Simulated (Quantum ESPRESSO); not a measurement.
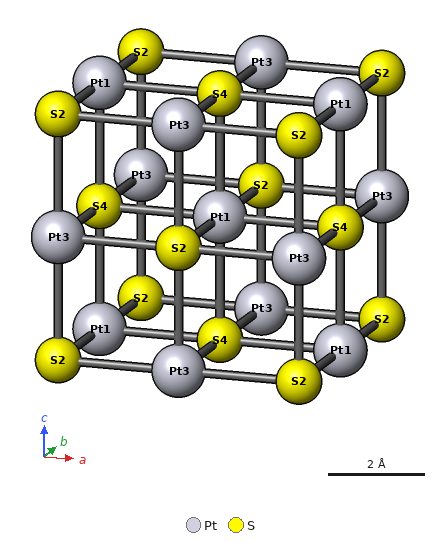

**Figure 1.** The structure (ball-and-stick view of the cell 2 times as large as that of the calculation, set on its symmetry axes, seen slightly off an axis; atoms are numbered from 1 in the order of the input).

## Projected density-of-states run of PtS (part 1 of 4)

PtS (Fm-3m, 4 atoms in the cell), computed with Kohn-Sham DFT of a periodic cell, PBE, DFT+U, JTH 2.0 PBE, spin-polarised (Quantum ESPRESSO 7.5).

The structure was built on a prototype by a generator; it need not be a known phase.

The input:
```
&CONTROL
  calculation = 'scf'
  prefix = 'pwscf'
  outdir = './tmp'
  pseudo_dir = './pseudo'
  tprnfor = .true.
  disk_io = 'low'
/
&SYSTEM
  ibrav = 0
  nat = 4
  ntyp = 4
  ecutwfc = 36
  ecutrho = 216
  nbnd = 27
  occupations = 'smearing'
  smearing = 'gaussian'
  degauss = 0.00367493
  nspin = 2
  starting_magnetization(1) = 0.2
  starting_magnetization(2) = 0
  starting_magnetization(3) = -0.2
  starting_magnetization(4) = -0
  nosym = .true.
/
&ELECTRONS
  conv_thr = 1d-06
  electron_maxstep = 100
  mixing_beta = 0.3
  mixing_ndim = 12
  startingpot = 'file'
  mixing_fixed_ns = 8
/
ATOMIC_SPECIES
Pt1  195.0840 Pt.GGA_PBE-JTH.UPF
S1    32.0600 S.GGA_PBE-JTH.UPF
Pt2  195.0840 Pt.GGA_PBE-JTH.UPF
S2    32.0600 S.GGA_PBE-JTH.UPF
CELL_PARAMETERS angstrom
   2.6675501800    5.3351003600    2.6675501800
   2.6675501800    0.0000000000    2.6675501800
   2.6675501800    0.0000000000   -2.6675501800
ATOMIC_POSITIONS crystal
Pt1    0.5000000000    0.5000000000    0.0000000000
S1     0.0000000000    0.0000000000    0.0000000000
Pt2    0.0000000000    0.5000000000    0.5000000000
S2     0.5000000000    0.0000000000    0.5000000000
K_POINTS automatic
3 3 3 0 0 0
HUBBARD {ortho-atomic}
U Pt1-5d 4.0
U Pt2-5d 4.0
```

File nscf.in:
```
&CONTROL
  calculation = 'nscf'
  prefix = 'pwscf'
  outdir = './tmp'
  pseudo_dir = './pseudo'
  disk_io = 'low'
/
&SYSTEM
  ibrav = 0
  nat = 4
  ntyp = 4
  ecutwfc = 36
  ecutrho = 216
  nbnd = 27
  occupations = 'tetrahedra_opt'
  nspin = 2
  starting_magnetization(1) = 0.2
  starting_magnetization(2) = 0
  starting_magnetization(3) = -0.2
  starting_magnetization(4) = -0
  nosym = .true.
/
&ELECTRONS
  conv_thr = 1d-08
  electron_maxstep = 100
  mixing_beta = 0.3
  mixing_ndim = 12
  startingpot = 'file'
  mixing_fixed_ns = 8
/
ATOMIC_SPECIES
Pt1  195.0840 Pt.GGA_PBE-JTH.UPF
S1    32.0600 S.GGA_PBE-JTH.UPF
Pt2  195.0840 Pt.GGA_PBE-JTH.UPF
S2    32.0600 S.GGA_PBE-JTH.UPF
CELL_PARAMETERS angstrom
   2.6675501800    5.3351003600    2.6675501800
   2.6675501800    0.0000000000    2.6675501800
   2.6675501800    0.0000000000   -2.6675501800
ATOMIC_POSITIONS crystal
Pt1    0.5000000000    0.5000000000    0.0000000000
S1     0.0000000000    0.0000000000    0.0000000000
Pt2    0.0000000000    0.5000000000    0.5000000000
S2     0.5000000000    0.0000000000    0.5000000000
K_POINTS automatic
5 5 5 0 0 0
HUBBARD {ortho-atomic}
U Pt1-5d 4.0
U Pt2-5d 4.0
```

File projwfc.in:
```
&PROJWFC
  prefix = 'pwscf'
  outdir = './tmp'
  filpdos = 'p'
  Emin = -6
  Emax = 19
  DeltaE = 0.05
/
```

File start.in:
```
&CONTROL
  calculation = 'scf'
  prefix = 'pwscf'
  outdir = './tmp'
  pseudo_dir = './pseudo'
  disk_io = 'nowf'
/
&SYSTEM
  ibrav = 0
  nat = 4
  ntyp = 4
  ecutwfc = 36
  ecutrho = 216
  nbnd = 27
  occupations = 'smearing'
  smearing = 'gaussian'
  degauss = 0.00367493
  nspin = 2
  starting_magnetization(1) = 0.2
  starting_magnetization(2) = 0
  starting_magnetization(3) = -0.2
  starting_magnetization(4) = -0
  nosym = .true.
/
&ELECTRONS
  conv_thr = 1d-06
  electron_maxstep = 1
  mixing_beta = 0.3
  mixing_ndim = 12
  scf_must_converge = .false.
/
ATOMIC_SPECIES
Pt1  195.0840 Pt.GGA_PBE-JTH.UPF
S1    32.0600 S.GGA_PBE-JTH.UPF
Pt2  195.0840 Pt.GGA_PBE-JTH.UPF
S2    32.0600 S.GGA_PBE-JTH.UPF
CELL_PARAMETERS angstrom
   2.6675501800    5.3351003600    2.6675501800
   2.6675501800    0.0000000000    2.6675501800
   2.6675501800    0.0000000000   -2.6675501800
ATOMIC_POSITIONS crystal
Pt1    0.5000000000    0.5000000000    0.0000000000
S1     0.0000000000    0.0000000000    0.0000000000
Pt2    0.0000000000    0.5000000000    0.5000000000
S2     0.5000000000    0.0000000000    0.5000000000
K_POINTS automatic
3 3 3 0 0 0
HUBBARD {ortho-atomic}
U Pt1-5d 4.0
U Pt2-5d 4.0
```

Hardware: 1 thread of Arm Neoverse V2, 24 GiB of memory available, shared host.

Launched with:
```bash
OMP_NUM_THREADS=1 pw.x -in start.in > start.out
cp occup.txt tmp/pwscf.save/occup.txt
OMP_NUM_THREADS=1 pw.x -in pw.in > pw.out
OMP_NUM_THREADS=1 pw.x -in nscf.in > nscf.out
OMP_NUM_THREADS=1 projwfc.x -in projwfc.in > projwfc.out
```

Log:
```
This program is part of the open-source Quantum ESPRESSO suite
     for quantum simulation of materials; please cite
         "P. Giannozzi et al., J. Phys.:Condens. Matter 21 395502 (2009);
         "P. Giannozzi et al., J. Phys.:Condens. Matter 29 465901 (2017);
         "P. Giannozzi et al., J. Chem. Phys. 152 154105 (2020);
          URL
     in publications or presentations arising from this work. More details at

     file Pt.GGA_PBE-JTH.UPF: wavefunction(s)  6S 0S 6P 0P 5D 0D renormalized
     file S.GGA_PBE-JTH.UPF: wavefunction(s)  3S 0S 3P 0P renormalized
     file Pt.GGA_PBE-JTH.UPF: wavefunction(s)  6S 0S 6P 0P 5D 0D renormalized
     file S.GGA_PBE-JTH.UPF: wavefunction(s)  3S 0S 3P 0P renormalized

     G-vector sticks info
     --------------------
     sticks:   dense  smooth     PW     G-vecs:    dense   smooth      PW
     Sum        1231     829    247                27523    14879    2477

     Using Slab Decomposition

     bravais-lattice index     =            0
     lattice parameter (alat)  =      12.3477  a.u.
     unit-cell volume          =     512.3826 (a.u.)^3
     number of atoms/cell      =            4
     number of atomic types    =            4
     number of electrons       =        32.00
     number of Kohn-Sham states=           27
     kinetic-energy cutoff     =      36.0000  Ry
     charge density cutoff     =     216.0000  Ry
     scf convergence threshold =      1.0E-06
     mixing beta               =       0.3000
     number of iterations used =           12  plain     mixing
     Exchange-correlation= SLA PW PBX PBC
                           (   1   4   3   4   0   0   0)
     Hubbard projectors: ortho-atomic
     Hubbard parameters of DFT+U (Dudarev formulation) in eV:
     U(Pt1-5d) =  4.0000
     U(Pt2-5d) =  4.0000

     Internal variables: lda_plus_u =T, lda_plus_u_kind = 0

     Internal variables: orbital_resolved =F, hub_pot_fix =F, apply_U = F

     celldm(1)=  12.347729  celldm(2)=   0.000000  celldm(3)=   0.000000
     celldm(4)=   0.000000  celldm(5)=   0.000000  celldm(6)=   0.000000

     crystal axes: (cart. coord. in units of alat)
               a(1) = (   0.408248   0.816497   0.408248 )
               a(2) = (   0.408248   0.000000   0.408248 )
               a(3) = (   0.408248   0.000000  -0.408248 )

     reciprocal axes: (cart. coord. in units 2 pi/alat)
               b(1) = ( -0.000000  1.224745  0.000000 )
               b(2) = (  1.224745 -1.224745  1.224745 )
               b(3) = (  1.224745  0.000000 -1.224745 )

     PseudoPot. # 1 for Pt read from file:
     Pt.GGA_PBE-JTH.UPF
     Pseudo is Projector augmented-wave + core cor, Zval = 10.0
     Generated using ATOMPAW code
     Shape of augmentation charge: SINC**2
     Using radial grid of 1126 points,  6 beta functions with:
                l(1) =   0
                l(2) =   0
                l(3) =   1
                l(4) =   1
                l(5) =   2
                l(6) =   2
     Q(r) pseudized with 0 coefficients

     PseudoPot. # 2 for S  read from file:
     S.GGA_PBE-JTH.UPF
     Pseudo is Projector augmented-wave + core cor, Zval =  6.0
     Generated using ATOMPAW code
     Shape of augmentation charge: SINC**2
     Using radial grid of  999 points,  4 beta functions with:
                l(1) =   0
                l(2) =   0
                l(3) =   1
                l(4) =   1
     Q(r) pseudized with 0 coefficients

     PseudoPot. # 3 for Pt read from file:
     Pt.GGA_PBE-JTH.UPF
     Pseudo is Projector augmented-wave + core cor, Zval = 10.0
     Generated using ATOMPAW code
     Shape of augmentation charge: SINC**2
     Using radial grid of 1126 points,  6 beta functions with:
                l(1) =   0
                l(2) =   0
                l(3) =   1
                l(4) =   1
                l(5) =   2
                l(6) =   2
     Q(r) pseudized with 0 coefficients

     PseudoPot. # 4 for S  read from file:
     S.GGA_PBE-JTH.UPF
     Pseudo is Projector augmented-wave + core cor, Zval =  6.0
     Generated using ATOMPAW code
     Shape of augmentation charge: SINC**2
     Using radial grid of  999 points,  4 beta functions with:
                l(1) =   0
                l(2) =   0
                l(3) =   1
                l(4) =   1
     Q(r) pseudized with 0 coefficients

     atomic species   valence    mass     pseudopotential
     Pt1              10.00   195.08400     Pt( 1.00)
     S1                6.00    32.06000     S ( 1.00)
     Pt2              10.00   195.08400     Pt( 1.00)
     S2                6.00    32.06000     S ( 1.00)

     Starting magnetic structure
     atomic species   magnetization
     Pt1             0.200
     S1              0.000
     Pt2            -0.200
     S2             -0.000

     No symmetry found

   Cartesian axes

     site n.     atom                  positions (alat units)
         1        Pt1    tau(   1) = (   0.4082483   0.4082483   0.4082483  )
         2        S1     tau(   2) = (   0.0000000   0.0000000   0.0000000  )
         3        Pt2    tau(   3) = (   0.4082483   0.0000000   0.0000000  )
         4        S2     tau(   4) = (   0.4082483   0.4082483   0.0000000  )

     number of k points=    14  Gaussian smearing, width (Ry)=  0.0037
                       cart. coord. in units 2pi/alat
        k(    1) = (   0.0000000   0.0000000   0.0000000), wk =   0.0370370
        k(    2) = (   0.4082483   0.0000000  -0.4082483), wk =   0.0740741
        k(    3) = (   0.4082483  -0.4082483   0.4082483), wk =   0.0740741
        k(    4) = (   0.8164966  -0.4082483   0.0000000), wk =   0.0740741
        k(    5) = (  -0.0000000  -0.4082483   0.8164966), wk =   0.0740741
        k(    6) = (   0.0000000   0.4082483   0.0000000), wk =   0.0740741
        k(    7) = (   0.4082483   0.4082483  -0.4082483), wk =   0.0740741
        k(    8) = (  -0.4082483   0.4082483   0.4082483), wk =   0.0740741
        k(    9) = (   0.4082483  -0.0000000   0.4082483), wk =   0.0740741
        k(   10) = (   0.8164966  -0.0000000   0.0000000), wk =   0.0740741
        k(   11) = (  -0.0000000  -0.0000000   0.8164966), wk =   0.0740741
        k(   12) = (  -0.4082483   0.8164966  -0.4082483), wk =   0.0740741
        k(   13) = (  -0.0000000   0.8164966  -0.8164966), wk =   0.0740741
        k(   14) = (  -0.8164966   0.8164966   0.0000000), wk =   0.0740741

     Dense  grid:    27523 G-vectors     FFT dimensions: (  60,  36,  36)

     Smooth grid:    14879 G-vectors     FFT dimensions: (  48,  27,  27)

     Check: negative core charge=   -0.000002
     Generating pointlists ...
     new r_m :   0.1684 (alat units)  2.0794 (a.u.) for type    1
     new r_m :   0.1684 (alat units)  2.0794 (a.u.) for type    2
     new r_m :   0.1684 (alat units)  2.0794 (a.u.) for type    3
     new r_m :   0.1684 (alat units)  2.0794 (a.u.) for type    4

     The initial density is read from file :
     ./tmp/pwscf.save/charge-density

     negative rho (up, down):  5.623E-02 5.537E-02
     Number of Hubbard iterations with fixed ns =  8

     STARTING HUBBARD OCCUPATIONS:

     =================== HUBBARD OCCUPATIONS ===================
     ------------------------ ATOM    1 ------------------------
     Tr[ns(  1)] (up, down, total) =   5.00000  3.00000  8.00000
     Atomic magnetic moment for atom   1 =   2.00000
     SPIN  1
     eigenvalues:
       1.000  1.000  1.000  1.000  1.000
     eigenvectors (columns):
       1.000  0.000  0.000  0.000  0.000
       0.000  1.000  0.000  0.000  0.000
       0.000  0.000  1.000  0.000  0.000
       0.000  0.000  0.000  1.000  0.000
       0.000  0.000  0.000  0.000  1.000
     occupation matrix ns (before diag.):
       1.000  0.000  0.000  0.000  0.000
       0.000  1.000  0.000  0.000  0.000
       0.000  0.000  1.000  0.000  0.000
       0.000  0.000  0.000  1.000  0.000
       0.000  0.000  0.000  0.000  1.000
     SPIN  2
     eigenvalues:
       0.000  0.000  1.000  1.000  1.000
     eigenvectors (columns):
       0.190  0.035 -0.026 -0.586 -0.787
       0.170 -0.777  0.546  0.204 -0.164
       0.216 -0.170 -0.647  0.601 -0.381
      -0.677 -0.527 -0.407 -0.309  0.057
       0.656 -0.297 -0.341 -0.399  0.454
     occupation matrix ns (before diag.):
       0.963 -0.005 -0.035  0.147 -0.114
      -0.005  0.367 -0.168 -0.295 -0.342
      -0.035 -0.168  0.925  0.057 -0.192
       0.147 -0.295  0.057  0.264  0.288
      -0.114 -0.342 -0.192  0.288  0.481
     ------------------------ ATOM    3 ------------------------
     Tr[ns(  3)] (up, down, total) =   2.99990  5.00000  7.99990
     Atomic magnetic moment for atom   3 =  -2.00010
     SPIN  1
     eigenvalues:
      -0.000  0.000  1.000  1.000  1.000
     eigenvectors (columns):
      -0.771 -0.550 -0.074 -0.305 -0.072
       0.386 -0.182 -0.781 -0.457 -0.008
       0.506 -0.728  0.454 -0.058 -0.075
       0.035  0.346  0.423 -0.833  0.078
      -0.018 -0.124 -0.011  0.036  0.991
     occupation matrix ns (before diag.):
       0.103  0.197 -0.010  0.217 -0.082
       0.197  0.818 -0.327  0.050 -0.016
      -0.010 -0.327  0.215  0.234 -0.081
       0.217  0.050  0.234  0.879  0.043
      -0.082 -0.016 -0.081  0.043  0.984
     SPIN  2
     eigenvalues:
       1.000  1.000  1.000  1.000  1.000
     eigenvectors (columns):
       1.000  0.000  0.000  0.000  0.000
       0.000  1.000  0.000  0.000  0.000
       0.000  0.000  1.000  0.000  0.000
       0.000  0.000  0.000  1.000  0.000
       0.000  0.000  0.000  0.000  1.000
     occupation matrix ns (before diag.):
       1.000  0.000  0.000  0.000  0.000
       0.000  1.000  0.000  0.000  0.000
       0.000  0.000  1.000  0.000  0.000
       0.000  0.000  0.000  1.000  0.000
       0.000  0.000  0.000  0.000  1.000

     Number of occupied Hubbard levels =   15.9999

     Atomic wfc used for Hubbard projectors are orthogonalized

     Starting wfcs are   52 randomized atomic wfcs

     Self-consistent Calculation

     iteration #  1     ecut=    36.00 Ry     beta= 0.30
     Davidson diagonalization with overlap
     c_bands:  1 eigenvalues not converged
     c_bands:  1 eigenvalues not converged
     c_bands:  1 eigenvalues not converged
     c_bands:  1 eigenvalues not converged
     c_bands:  1 eigenvalues not converged
     c_bands:  1 eigenvalues not converged
     c_bands:  1 eigenvalues not converged
     c_bands:  1 eigenvalues not converged
     c_bands:  1 eigenvalues not converged
     c_bands:  1 eigenvalues not converged
     c_bands:  1 eigenvalues not converged
     ethr =  1.00E-05,  avg # of iterations = 18.6

     =================== HUBBARD OCCUPATIONS ===================
     ------------------------ ATOM    1 ------------------------
     Tr[ns(  1)] (up, down, total) =   4.40408  3.21546  7.61953
     Atomic magnetic moment for atom   1 =   1.18862
     SPIN  1
     eigenvalues:
       0.789  0.814  0.932  0.932  0.937
     eigenvectors (columns):
      -0.999  0.051  0.004 -0.010 -0.008
       0.008  0.009 -0.026  0.045 -0.999
       0.008  0.002  0.947 -0.320 -0.039
      -0.051 -0.999  0.002 -0.001 -0.010
      -0.009 -0.000  0.322  0.946  0.034
     occupation matrix ns (before diag.):
       0.789  0.001  0.001 -0.001 -0.001
       0.001  0.937  0.000  0.001 -0.000
       0.001  0.000  0.932  0.000 -0.000
      -0.001  0.001  0.000  0.814 -0.000
      -0.001 -0.000 -0.000 -0.000  0.932
     SPIN  2
     eigenvalues:
       0.216  0.311  0.830  0.926  0.933
     eigenvectors (columns):
       0.154 -0.122  0.980 -0.032 -0.021
       0.622  0.448 -0.063 -0.639  0.004
       0.266  0.015 -0.051  0.268 -0.924
      -0.228  0.881  0.159  0.380  0.050
       0.683 -0.092 -0.091  0.611  0.377
     occupation matrix ns (before diag.):
       0.808 -0.028 -0.023  0.076 -0.073
      -0.028  0.528 -0.122 -0.141 -0.277
      -0.023 -0.122  0.881  0.035 -0.131
       0.076 -0.141  0.035  0.409  0.162
      -0.073 -0.277 -0.131  0.162  0.589
     ------------------------ ATOM    3 ------------------------
     Tr[ns(  3)] (up, down, total) =   4.14823  4.67122  8.81944
     Atomic magnetic moment for atom   3 =  -0.52299
     SPIN  1
     eigenvalues:
       0.559  0.793  0.918  0.936  0.942
     eigenvectors (columns):
       0.939 -0.252  0.167 -0.055  0.152
      -0.098  0.291  0.132  0.005  0.943
       0.100  0.667  0.671 -0.102 -0.289
      -0.305 -0.634  0.707  0.022  0.065
       0.069  0.067  0.062  0.993 -0.028
     occupation matrix ns (before diag.):
       0.594  0.046 -0.014  0.083 -0.022
       0.046  0.926 -0.027  0.014 -0.001
      -0.014 -0.027  0.861  0.064 -0.010
       0.083  0.014  0.064  0.834  0.013
      -0.022 -0.001 -0.010  0.013  0.933
     SPIN  2
     eigenvalues:
       0.920  0.932  0.935  0.939  0.945
     eigenvectors (columns):
      -0.989  0.077  0.087  0.068 -0.055
       0.058  0.087 -0.033 -0.014 -0.994
       0.051 -0.094 -0.118  0.987 -0.015
      -0.088 -0.982 -0.101 -0.102 -0.087
       0.086 -0.116  0.983  0.102 -0.039
     occupation matrix ns (before diag.):
       0.920  0.001  0.001 -0.001  0.001
       0.001  0.945  0.000  0.001  0.000
       0.001  0.000  0.939 -0.001  0.000
      -0.001  0.001 -0.001  0.932 -0.000
       0.001  0.000  0.000 -0.000  0.935

     Number of occupied Hubbard levels =   16.4390

     RESET ns to initial values (iter <= mixing_fixed_ns)

     negative rho (up, down):  5.593E-02 5.621E-02

     total energy              =   -1626.21828621 Ry
     estimated scf accuracy    <       0.53687217 Ry

     total magnetization       =     0.31 Bohr mag/cell
     absolute magnetization    =     2.12 Bohr mag/cell

     iteration #  2     ecut=    36.00 Ry     beta= 0.30
     Davidson diagonalization with overlap
     ethr =  1.68E-03,  avg # of iterations =  1.9

     RESET ns to initial values (iter <= mixing_fixed_ns)

     negative rho (up, down):  5.628E-02 5.622E-02

     total energy              =   -1626.35501426 Ry
     estimated scf accuracy    <       1.65400769 Ry

     total magnetization       =    -0.82 Bohr mag/cell
     absolute magnetization    =     2.12 Bohr mag/cell

     iteration #  3     ecut=    36.00 Ry     beta= 0.30
     Davidson diagonalization with overlap
     ethr =  1.68E-03,  avg # of iterations =  1.0

     RESET ns to initial values (iter <= mixing_fixed_ns)

     negative rho (up, down):  5.628E-02 5.604E-02

     total energy              =   -1626.40941584 Ry
     estimated scf accuracy    <       0.16974734 Ry

     total magnetization       =    -0.39 Bohr mag/cell
     absolute magnetization    =     1.85 Bohr mag/cell

     iteration #  4     ecut=    36.00 Ry     beta= 0.30
     Davidson diagonalization with overlap
     ethr =  5.30E-04,  avg # of iterations =  1.0

     RESET ns to initial values (iter <= mixing_fixed_ns)

     negative rho (up, down):  5.655E-02 5.614E-02

     total energy              =   -1626.42770110 Ry
     estimated scf accuracy    <       0.06306900 Ry

     total magnetization       =     0.41 Bohr mag/cell
     absolute magnetization    =     1.94 Bohr mag/cell

     iteration #  5     ecut=    36.00 Ry     beta= 0.30
     Davidson diagonalization with overlap
     ethr =  1.97E-04,  avg # of iterations =  1.0

     RESET ns to initial values (iter <= mixing_fixed_ns)

     negative rho (up, down):  5.674E-02 5.618E-02

     total energy              =   -1626.43290770 Ry
     estimated scf accuracy    <       0.02526501 Ry

     total magnetization       =     0.33 Bohr mag/cell
     absolute magnetization    =     2.22 Bohr mag/cell

     iteration #  6     ecut=    36.00 Ry     beta= 0.30
     Davidson diagonalization with overlap
     ethr =  7.90E-05,  avg # of iterations =  1.6

     RESET ns to initial values (iter <= mixing_fixed_ns)

     negative rho (up, down):  5.701E-02 5.628E-02

     total energy              =   -1626.42602934 Ry
     estimated scf accuracy    <       0.10593624 Ry

     total magnetization       =     0.56 Bohr mag/cell
     absolute magnetization    =     2.12 Bohr mag/cell

     iteration #  7     ecut=    36.00 Ry     beta= 0.30
     Davidson diagonalization with overlap
     ethr =  7.90E-05,  avg # of iterations =  1.0
```

Run time: the Quantum ESPRESSO run behind this (4 atoms in its input) took 6 min (wall time) on one thread of Arm Neoverse V2. The machine was shared with other jobs, which can slow a run.
